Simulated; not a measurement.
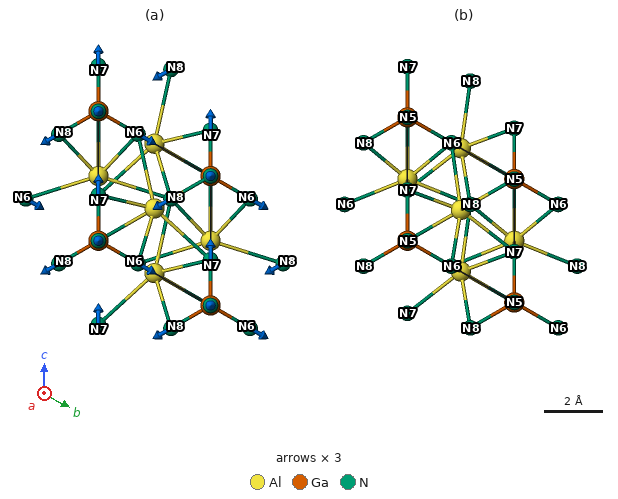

The structure of a crystal of Al3GaN4 (built on the Na3PSe4-217 type type) before (left) and after (right) a relaxation, at one scale. The blue arrows give the displacements (the part carried along by the change of the cell is left out), magnified 3 times.

Style: ball-and-stick. Shown: the cell of the calculation, along the a axis.

Computed with DFT, PBEsol, plane waves, PAW. (plane-wave cutoff 420 eV; k-point mesh 6 × 6 × 6; occupations fermi dirac; smearing width 0.03 eV; no spin polarisation; cell and atoms relaxed; force threshold 0.01 eV/Å; at most 120 steps)

What changed between the two?

The largest moves relative to the cell, 0.27 Å, are those of N atoms. Ga and Al stay in place. The volume changes by −13.4 %, with a = b = c 4.801 → 4.576 Å (−4.7 %). Near-neighbour distances that change, for instance: Al–N 2.719 → 2.453 Å, Ga–N 1.694 → 1.883 Å, Al–N 2.265 → 2.186 Å. Among the angles between lasting bonds that change: N–Al–N 75.3° → 89.3°, N–Al–N 128.8° → 120.4°, Al–N–Ga 87.6° → 80.6°. The space group stays I-43m (No. 217). The energy falls by 3.572 eV per cell of the calculation in 6 accepted moves (8 points after the start). The largest force component goes from 4.1 to 0.00089 eV/Å. The pressure goes from 4.92 to −0.02 GPa. The SCF was repeated twice at an unchanged geometry on a basis and grid sized afresh for the cell, which shifted the energy by 18.7 meV per cell of the calculation at most. The run took 10 s on 4 threads of Arm Neoverse V1, with other jobs on the host, peak memory 0.38 GiB.
